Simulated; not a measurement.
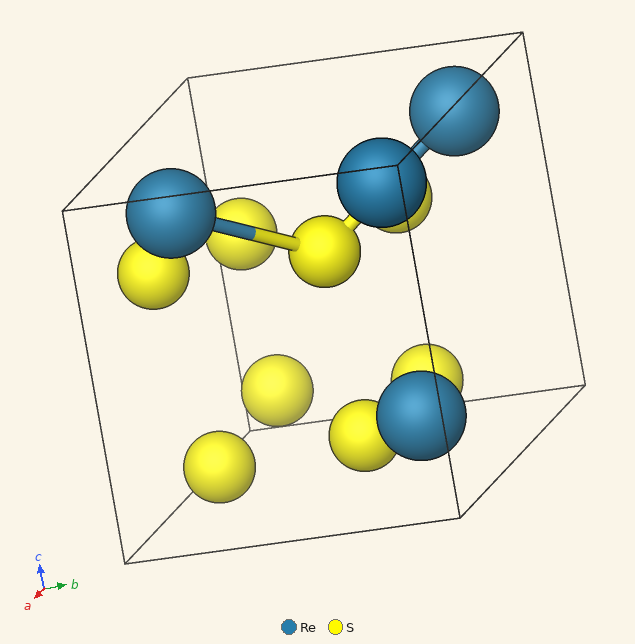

An orthographic ball-and-stick view of the structure, slightly off an axis. The frame is the cell (the run's own, in a reduced setting); atoms at its boundary are shown with their periodic copies.

```xyz
12
Lattice="-4.7825 -0.0127 4.7634 0.0142 4.7911 4.7649 -4.7899 4.7970 -0.0201" Properties=species:S:1:pos:R:3 pbc="T T T"
Re   -8.7646    5.7381    5.6229
Re   -5.6732    8.5517    5.5683
Re   -8.5841    8.6679    8.4115
Re   -5.7497    5.6654    8.7556
S    -6.2297    3.5673    3.3187
S    -3.4887    5.8299    3.3041
S    -6.2001    5.9904    5.7494
S    -3.5837    3.5222    5.7526
S    -1.2673    3.4766    3.5771
S    -3.3973    1.2392    3.6172
S    -1.2193    1.3839    1.2696
S    -3.5300    3.5077    1.3274
```

Calculation details: DFT, PAW plane waves, PBE; plane waves up to 420 eV, k-points about 0.38 Å⁻¹ apart, Methfessel-Paxton smearing of 0.027 eV, no spin polarisation. The pressure of the cell is 12 GPa.

Question: State the Bader charges by element.

Answer: Re +0.95 to +1.05 e; S -0.62 to -0.41 e.

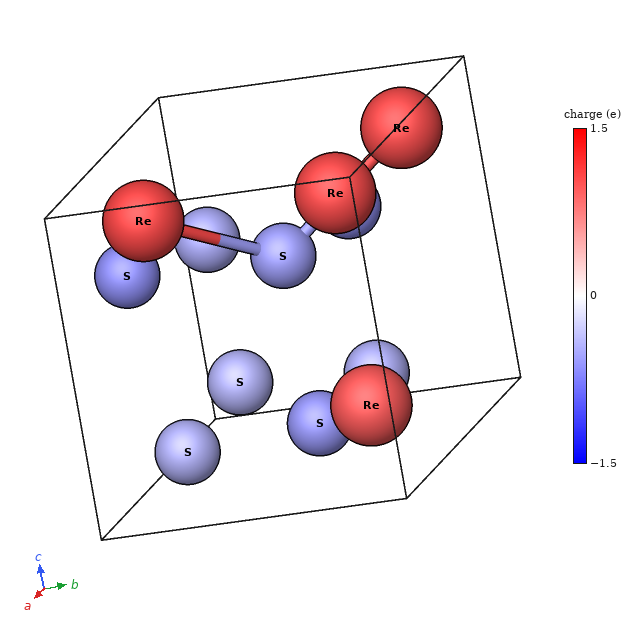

The atoms coloured by those charges.

Shown is a generated cell, made by substituting some atoms of a known structure, with the atoms shaken, as it stood before any relaxation. The program was used for an electronic-structure calculation on it.

At this level of theory the cell isn't at rest (compressed, at 12 GPa and force components up to 11.8 eV/Å), so its distances can differ from those at equilibrium, the more so the softer the solid.

Run time: the run behind this (12 atoms in its input) took 73 s of wall time on 2 threads (processor not recorded). The program was a development build.
